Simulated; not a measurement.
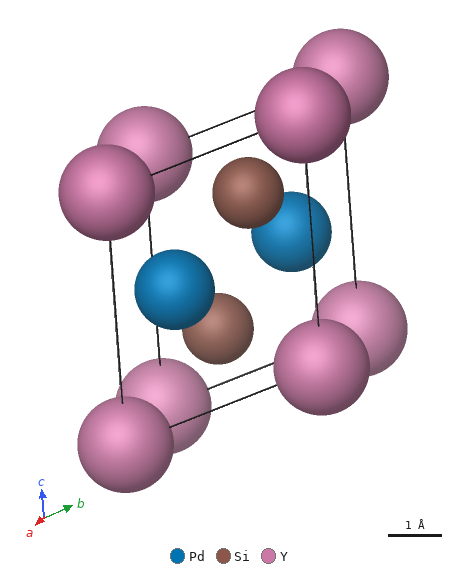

Shown here is a spheres-only view of the crystal, taken slightly off an axis. The parallelepiped is the simulation cell.

```yaml
crystal:
  lattice:
    - [0.00000, 4.12309, 0.00000]
    - [4.12309, 0.00000, 0.00000]
    - [2.06155, 2.06155, -4.82607]
  atoms:
    - { symbol: Pd, position: [0.75000, 0.25000, 0.50000] }
    - { symbol: Pd, position: [0.25000, 0.75000, 0.50000] }
    - { symbol: Si, position: [0.37500, 0.37500, 0.25000] }
    - { symbol: Si, position: [0.62500, 0.62500, 0.75000] }
    - { symbol: Y, position: [0.00000, 0.00000, 0.00000] }
```

Level of theory: DFT, PAW plane waves, r2SCAN. Settings were E_cut = 500 eV, k-point mesh 9×9×9, Fermi-Dirac smearing of 0.1 eV, no spin polarisation.

> Predict the Bader charges.

Y +1.76 e; Si +0.13 e; Pd -1.01 e.

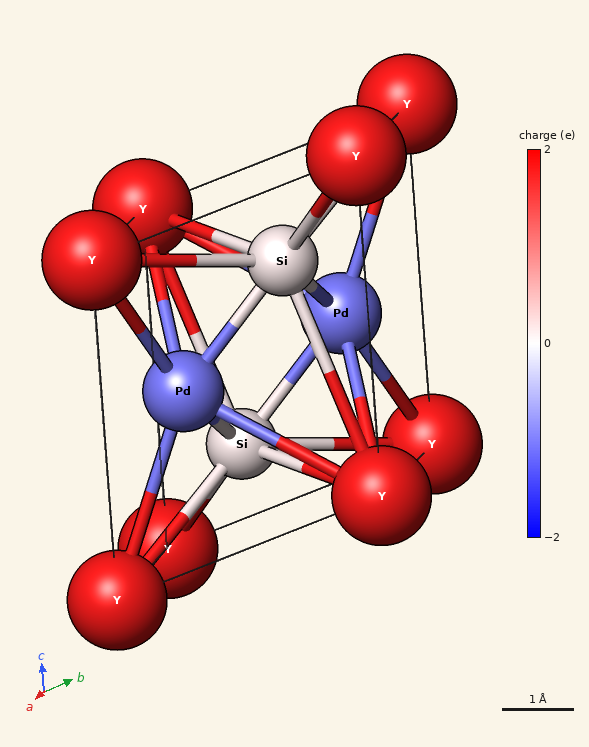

The atoms coloured by those charges.

The structure is a generated cell, made by putting these elements into a known structure type (the compound may or may not exist in this form); no relaxation was done. It was the input of a calculation with the program.

At this level of theory the cell isn't at rest (compressed, at 7 GPa and force components up to 1.3 eV/Å), so its distances can differ from those at equilibrium, the more so the softer the solid.

Timing: the run behind this (5 atoms in its input) took 52 s of wall time on one thread (processor not recorded). The program was a development build.
